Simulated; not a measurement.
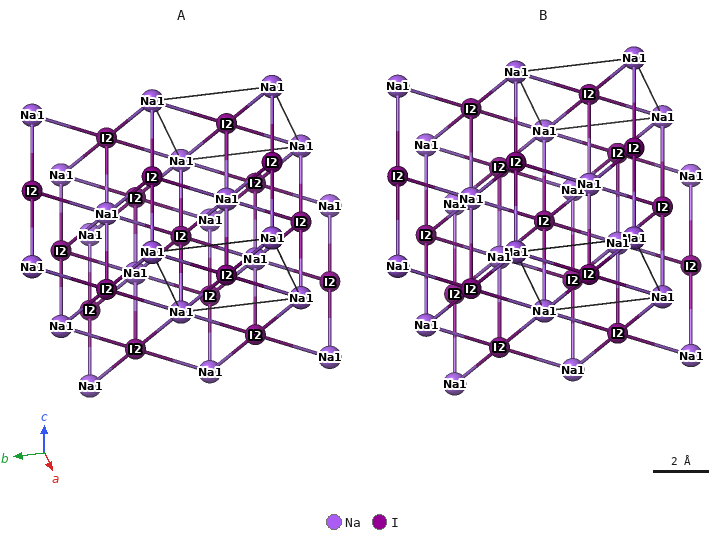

Two geometries of crystalline NaI (a generated structure, set up in I4/mmm), drawn at one scale. One is the start of a relaxation, the other its converged end. Style: ball-and-stick. Shown: the conventional cell (2 times the calculation's cell), repeated 2 × 2 × 1 with one cell outlined, from a free direction. Lengths and directions refer to the drawn axes.

Theory: DFT PBE+D3(BJ), scalar-relativistic, plane waves, PAW. (plane-wave cutoff 420 eV; k-point mesh 8 × 8 × 8; occupations gaussian; smearing width 0.02 eV; no spin polarisation; cell and atoms relaxed; force threshold 0.01 eV/Å; at most 80 steps)

Question: Which geometry has the lower energy?

Answer: Structure A is the relaxed one. No atom moves by more than 0.005 Å relative to the cell. The volume changes by −13.3 %, with a = b 4.429 → 4.495 Å (+1.5 %), c 7.560 → 6.362 Å (−15.8 %). Among the contacts that change: Na1–I2 3.780 → 3.181 Å, Na1–I2 (another image) 3.132 → 3.179 Å. The space group (tolerance 0.01 Å) goes from I4/mmm (No. 139) to Fm-3m (No. 225). After 5 accepted moves (6 points after the start) the energy has fallen by 68.4 meV per atom. All forces vanish by symmetry, so only the cell relaxes. Pressure: −0.93 GPa at the start and 0.00 GPa at the end. The SCF was repeated once at an unchanged geometry on a basis and grid sized afresh for the cell, which shifted the energy by 0.3 meV per atom at most.

The PBE+D3(BJ) cell relaxation behind this (2 atoms in its input) needed 40 s on one thread of Arm Neoverse V1, with a peak memory of 0.38 GiB. Launch command: `dft run input.yaml --threads 1 --pin off --max-ram 2048MiB --backend cpu --events-out ev --progress --plain --runs-dir out`. The host was shared, and the program was a development build.
